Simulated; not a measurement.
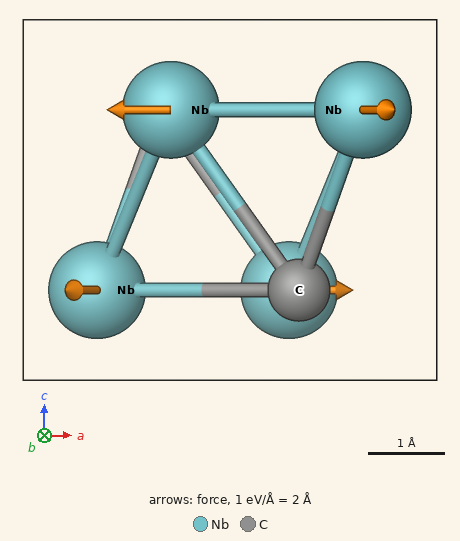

Starting geometry of crystalline Nb$_{3}$C (a generated structure, set up in P6_3/mmc) (coarse preliminary run) with the computed forces as orange arrows. The picture is a ball-and-stick view of the cell of the calculation, seen along the b axis.

Method: DFT PBE, scalar-relativistic, plane waves, PAW.

Input
```yaml
crystal:
  lattice:
    - [6.30086518, 0.0, 0.0]
    - [-3.15043259, 5.45670931, 0.0]
    - [0.0, 0.0, 4.75855819]
  atoms:
    - { symbol: Nb, position: [0.35710081, 0.17855041, 0.75] }
    - { symbol: Nb, position: [0.82144959, 0.64289919, 0.75] }
    - { symbol: Nb, position: [0.17855041, 0.82144959, 0.25] }
    - { symbol: Nb, position: [0.64289919, 0.82144959, 0.25] }
    - { symbol: Nb, position: [0.17855041, 0.35710081, 0.25] }
    - { symbol: Nb, position: [0.82144959, 0.17855041, 0.75] }
    - { symbol: C, position: [0.66666667, 0.33333333, 0.25] }
    - { symbol: C, position: [0.33333333, 0.66666667, 0.75] }
basis:
  ecutwfc: 420
kpoints:
  mp_grid: { grid: [3, 3, 4] }
hamiltonian:
  xc: pbe
scf:
  occupations: { method: gaussian, width: 0.1 }
  lower_state_search: "off"
output:
  forces: true
  stress: true
  eigenvalues: true
relax:
  adjacent_minimum: "off"
  f_tol: 0.04
  max_steps: 70
  cell: { stress_tol: 0.4 }
```

Command:
```bash
dft run input.yaml --threads 1 --pin off --max-ram 2560MiB --backend cpu --events-out ev --progress --plain --runs-dir out
```

What follows when this structure is relaxed?

Answer. It isn't relaxed: the largest force vector, on Nb atoms, is 0.43 eV/Å. The atoms end up moving mostly along the starting forces (cosine between the two patterns 1.00). The largest moves relative to the cell, 0.099 Å, are those of Nb1, Nb2, Nb3, Nb4, Nb5 and Nb6. Nb1 goes along [−2 −1 0]. C stays in place. The drawn cell changes as follows: a = b 6.301 → 5.322 Å (−15.5 %), c 4.759 → 4.808 Å (+1.0 %); the volume changes by −27.9 %. Among the contacts that change: Nb1–Nb2 3.375 → 2.680 Å, Nb1–C8 3.153 → 2.661 Å, Nb1–Nb2 (another image) 2.926 → 2.642 Å, Nb1–Nb3 3.075 → 2.859 Å. New near contacts form: Nb1–Nb2 (3.38 → 2.68 Å), Nb1–Nb6 (3.38 → 2.68 Å), Nb2–Nb6 (3.38 → 2.68 Å), Nb3–Nb4 (3.38 → 2.68 Å). Among the angles between lasting bonds that change: Nb1–C7–Nb1 109.3° → 115.2°, Nb1–C7–Nb2 60.2° → 55.3°, Nb1–C7–Nb2 146.3° → 148.9°. The space group stays P6_3/mmc (No. 194). Over 6 accepted moves (7 points after the start) the energy falls by 6.673 eV per cell of the calculation. The largest force component goes from 0.43 to 0.0042 eV/Å. The pressure goes from −29.96 to −0.06 GPa. The SCF was repeated once at an unchanged geometry on a basis and grid sized afresh for the cell, which shifted the energy by 7.8 meV per cell of the calculation at most.

Timing: a run of the PBE cell relaxation behind this (8 atoms in its input) took 42 s (wall time) on one thread of Arm Neoverse V1, with a peak memory of 0.42 GiB. The host was shared with other jobs. The program was a development build.
